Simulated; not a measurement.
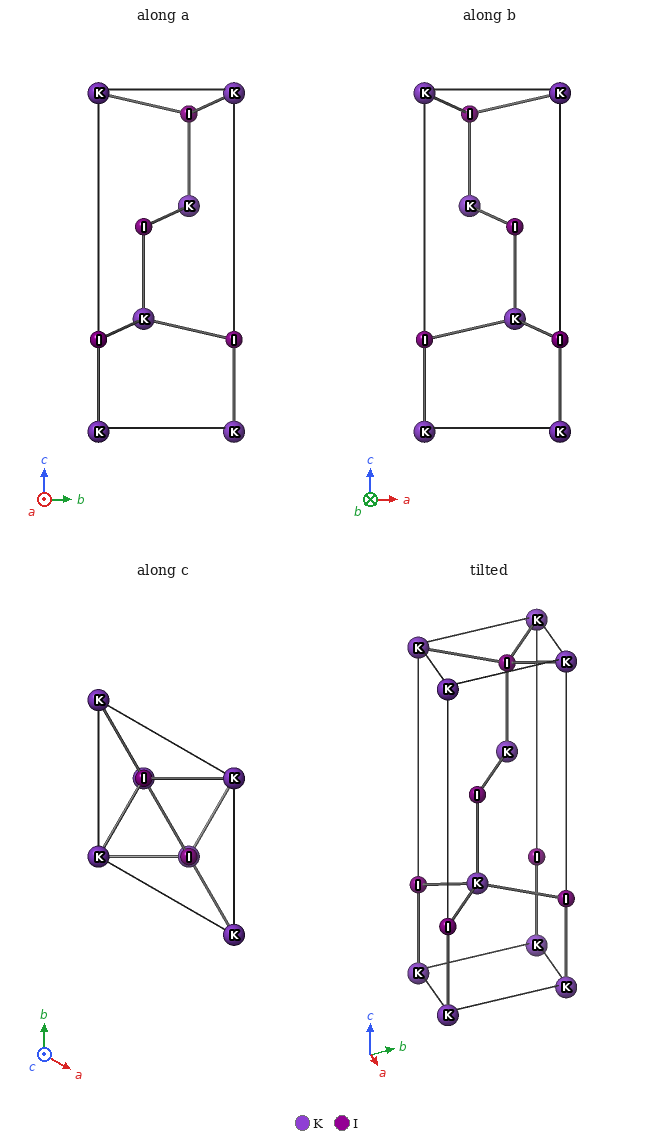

An orthographic ball-and-stick view of the structure, along the a axis, along the b axis, along the c axis and slightly off an axis. The outline marks the conventional unit cell.

Lattice parameters: a = 5.8599 Å, b = 5.8599 Å, c = 12.6762 Å, α = 90.000°, β = 90.000°, γ = 120.000°.

Give the structure in the form of a CIF with its space group and independent sites, with free fractional coordinates to two decimals.

Answer.
```cif
data_structure
_symmetry_space_group_name_H-M 'R 3 m :H'
_symmetry_Int_Tables_number 160
_cell_length_a 5.8599
_cell_length_b 5.8599
_cell_length_c 12.6762
_cell_angle_alpha 90.000
_cell_angle_beta 90.000
_cell_angle_gamma 120.000
_cell_volume 376.96
loop_
_atom_site_label
_atom_site_type_symbol
_atom_site_symmetry_multiplicity
_atom_site_Wyckoff_symbol
_atom_site_fract_x
_atom_site_fract_y
_atom_site_fract_z
_atom_site_occupancy
K1 K 3 a 0.3333 0.6667 0.66 1
I1 I 3 a 0.3333 0.6667 0.93 1
```

Provenance: a structure type filled with these elements by a generator (whether the compound takes this form wasn't checked). The cell was then strained or its atoms displaced on purpose. An electronic-structure calculation with the program was run on it.

Run time: the r2SCAN single point behind this (2 atoms in its input) took 10 s (wall time) on 4 threads (processor not recorded). The command was `dft run input.yaml --threads 4 --pin off --max-ram 3686MiB --backend cpu --events-out ev --progress --plain --runs-dir out`. The program was a development build.
